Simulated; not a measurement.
## Electronic structure of MnF2 in real space

Input

```
crystal:
  lattice:
    - [0.0, 2.58850202, 2.58850202]
    - [2.58850202, 0.0, 2.58850202]
    - [2.58850202, 2.58850202, 0.0]
  atoms:
    - { symbol: Mn, position: [0.0, 0.0, 0.0], spin: 5.5 }
    - { symbol: F, position: [0.25, 0.25, 0.25] }
    - { symbol: F, position: [0.75, 0.75, 0.75] }
hamiltonian:
  xc: pbe
  pseudopotentials: { kind: paw }
magnetization:
  spin_polarized: true
kpoints:
  mp_grid: { grid: [9, 9, 9] }
scf:
  occupations: { method: fermi_dirac, width: 0.05 }
output:
  forces: true
  stress: true
  eigenvalues: true
  write_density: true
  write_potential: true
  elf: true
  volumetric_format: npy
```

Run with:

```sh
dft run input.yaml --threads 2 --pin off --max-ram 5120MiB --backend cpu --events-out ev --progress --plain --runs-dir out
```

Below, planes, directions and counts refer to the conventional cell (a = 5.18 Å, b = 5.18 Å, c = 5.18 Å, α = 90.00°, β = 90.00°, γ = 90.00°).

Space group Fm-3m; a generated structure, not necessarily the stable one; built by placing these elements on a known structure type; computed pressure about 4 GPa in this cell; spin-polarised.

Computed with an electronic-structure code, Kohn-Sham DFT of a periodic cell, PBE, built-in PAW.

Core electrons are frozen (PAW), and the valence fields are smoothed inside the atomic spheres.

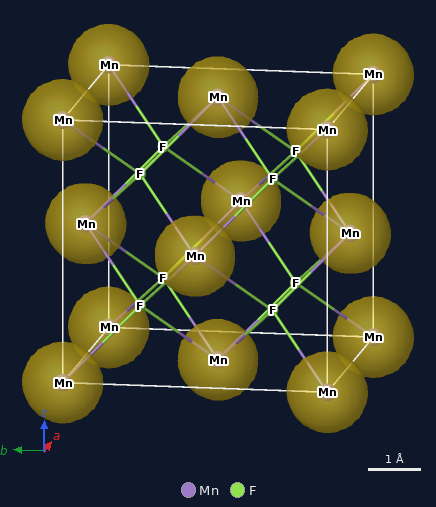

Figure 1. Isosurface of the magnetisation density (up minus down) at +0.5 e/Å³ (yellow), seen at an oblique angle. Sticks mark near contacts.

### Which atoms carry the moments, and with what signs?

The spin density sits on Mn: +4.3 μB (×4) in one cell of 12 atoms, with smaller moments on F (up to +0.10 μB): parallel moments, as they must be, since the calculation's own cell holds one magnetic site. The cell of the calculation (3 atoms) carries 5.0 μB of net spin moment.

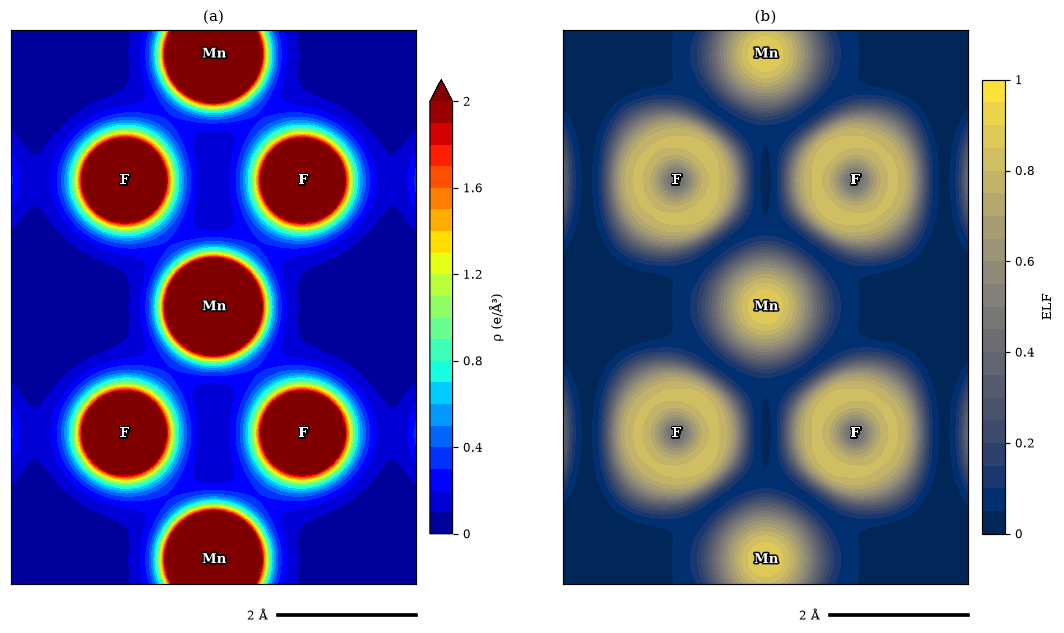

Figure 2. (a) valence pseudo-density; (b) ELF on the (110) plane of the conventional cell.

### Describe what can be read from this map.

- The plane passes through Mn and F nuclei.
- Mn–F (2.24 Å): ρ is about 0.29 e/Å³ halfway; the ELF peaks at about 0.80 in the valence shell of F, 0.6 Å from its nucleus, and drops to about 0.10 between the two atoms (no localised pair shows between them).
- Between the atoms the lowest density in this plane is 0.009 e/Å³.
- The features right at Mn lie inside the PAW spheres, where the map follows smoothed inner orbitals and isn't to be read closely.

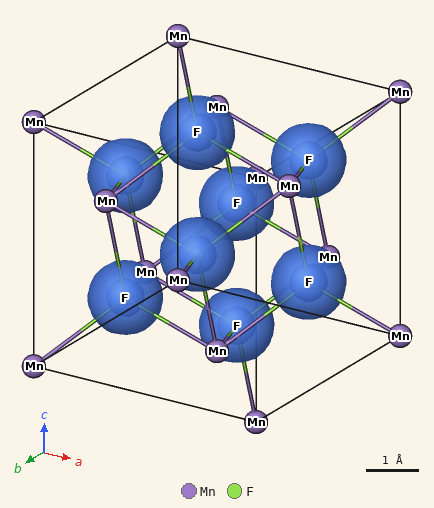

Figure 3. Isosurface of the electron localisation function at 0.75 (blue), seen at an oblique angle. Only the valence region is drawn (cores and ρ < 0.01 e/Å³ removed). Sticks mark near contacts.

### Describe the localisation domains.

At this value the surface marks out eight regions wrapped around F (the valence shell of each), counted in one cell of 12 atoms. Any copies at cell faces, edges or corners count once.

### Metal or insulator at this level of theory?

It is gapped, with a Kohn–Sham gap of 1.9 eV on the k-point mesh (the band edges may lie off the mesh, which would make the gap smaller).

Timing: the PBE single point behind this (3 atoms in its input) took 2.3 s of wall time on 2 threads of Arm Neoverse V2, with a peak memory of 0.32 GiB. The host was shared, so the time is rough. The program was a development build.
